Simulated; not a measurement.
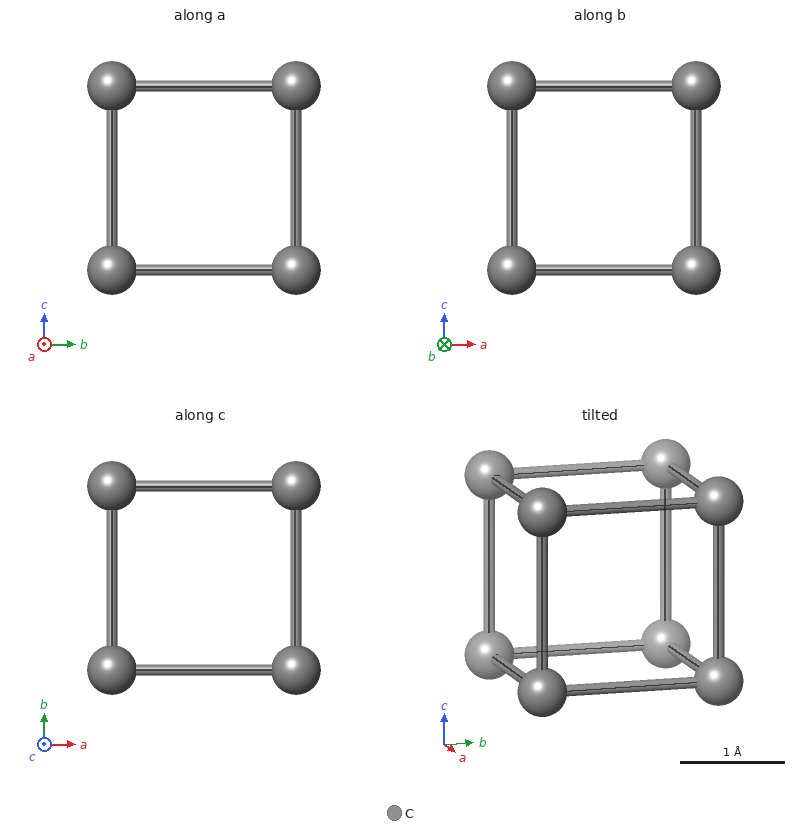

We look at a ball-and-stick model of the crystal along the a axis, along the b axis, along the c axis and slightly off an axis. The conventional unit cell is outlined; an atom on or near a face, edge or corner is repeated at each equivalent position.

Lattice parameters: a = 1.776 Å, b = 1.776 Å, c = 1.776 Å, α = 90.00°, β = 90.00°, γ = 90.00°.

Q: Give the atomic positions as a table of Wyckoff sites.

A: Space group Pm-3m (No. 221).
```
atom  site       x       y       z
   C    1a  0.0000  0.0000  0.0000
```

The structure comes from a structure type filled with this element by a generator (whether the element takes this form wasn't checked). Earlier steps of the study may have refined or changed the cell and positions. A calculation with the program used it as input.

Run time: the run behind this took 5.5 s on one thread of Intel Xeon Platinum 8488C (Sapphire Rapids), with a peak memory of 0.39 GiB. The host was shared, so the time is rough. The program was a development build.
